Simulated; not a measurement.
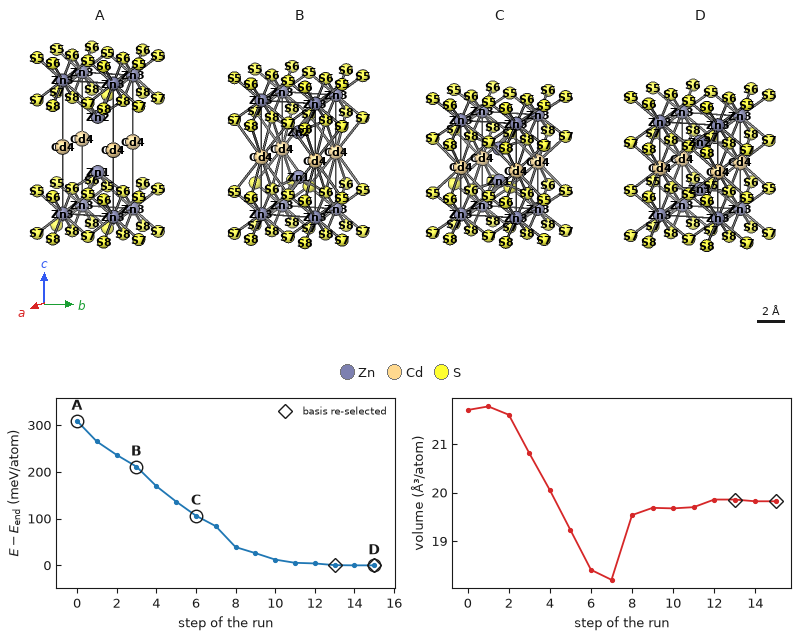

Frames of a relaxation of a crystal of Zn3CdS4 (built on the RbZn4As3 type) (coarse preliminary run), marked on the history of the run. Style: ball-and-stick. Shown: the cell of the calculation, slightly off an axis.

Case: RbZn4As3 type (P4/mmm, No. 123).

Level of theory: DFT PBE, scalar-relativistic, plane waves, PAW. (plane-wave cutoff 420 eV; k-point mesh 4 × 4 × 2; occupations gaussian; smearing width 0.1 eV; no spin polarisation; cell and atoms relaxed; force threshold 0.04 eV/Å; at most 70 steps)

### Describe the path.

After 13 accepted moves (15 points after the start) the energy has fallen by 309 meV per atom. The largest force component goes from 0.43 to 0.012 eV/Å. The pressure goes from 0.79 to 0.10 GPa. At 2 points the geometry stayed and the basis and grid were re-selected for the new cell (energy shift of 3.7 meV per atom at most each time). The largest moves relative to the cell, 0.60 Å, are those of S5, S6, S7 and S8. S7 goes along −c. By element the largest moves are S 0.60 Å, Zn 0.33 Å. Cd stays in place. The volume changes by −8.7 %, with a = b 4.120 → 4.711 Å (+14.3 %), c 10.228 → 7.146 Å (−30.1 %). Near-neighbour distances that change, for instance: Cd4–S5 4.050 → 2.988 Å, S5–S6 2.913 → 3.331 Å, Zn3–S5 2.625 → 2.925 Å, Zn1–S5 2.470 → 2.356 Å. New near contacts form, among them: Cd4–S5 (4.05 → 2.99 Å), Cd4–S6 (4.05 → 2.99 Å), Cd4–S7 (4.05 → 2.99 Å), Cd4–S8 (4.05 → 2.99 Å). Among the angles between lasting bonds that change: S5–Zn1–S5 113.0° → 178.7°, Zn1–S5–Zn1 113.0° → 178.7°, S5–Zn1–S6 72.3° → 90.0°. The space group stays P4/mmm (No. 123). Cost: 3 min on 1 thread of Arm Neoverse V1 (shared host), peak memory 0.46 GiB. Energy changes below include the shifts from bases selected anew. From step 0 to 3: S atoms move most (0.22 Å), volume −4.1 %, energy −97.9 meV per atom. From step 3 to 6: S atoms move most (0.20 Å), volume −11.5 %, energy −105 meV per atom. From step 6 to 15: Zn atoms move most (0.58 Å), volume +7.7 %, energy −106 meV per atom.

Limits of the set-up: the k-point mesh may be coarse for a cell with partly filled bands.
